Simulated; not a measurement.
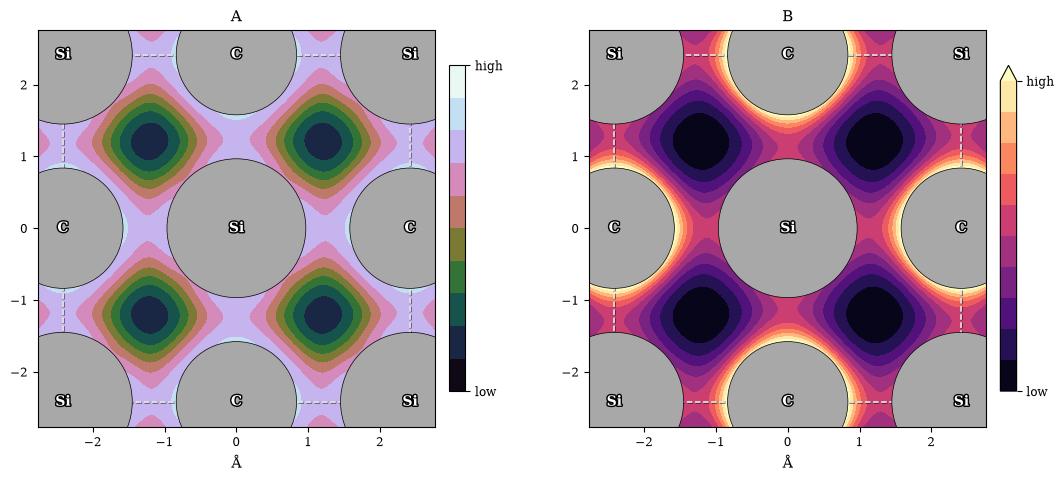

SiC: 2 fields on the (010) plane of the conventional cell, with unlabelled colour scales. Grey discs cover the atomic cores.

Space group Fm-3m; a generated structure, not necessarily the stable one; computed pressure about −38 GPa in this cell.

These are results of an electronic-structure code, Kohn-Sham DFT of a periodic cell, PBE, built-in PAW, not measurements.

Match the panels to the quantities (electron localisation function and valence pseudo-density).

Answer. Panel A: electron localisation function. Panel B: valence pseudo-density. From the grid: Si–C (2.42 Å): ρ at the midpoint is about 0.35 e/Å³; the ELF peaks at about 0.85 between the atoms.

Timing: the PBE single point behind this (2 atoms in its input) took 0.54 s of wall time on 2 threads of Arm Neoverse V2, with a peak memory of 0.27 GiB. The host was shared with other jobs. The program was a development build.
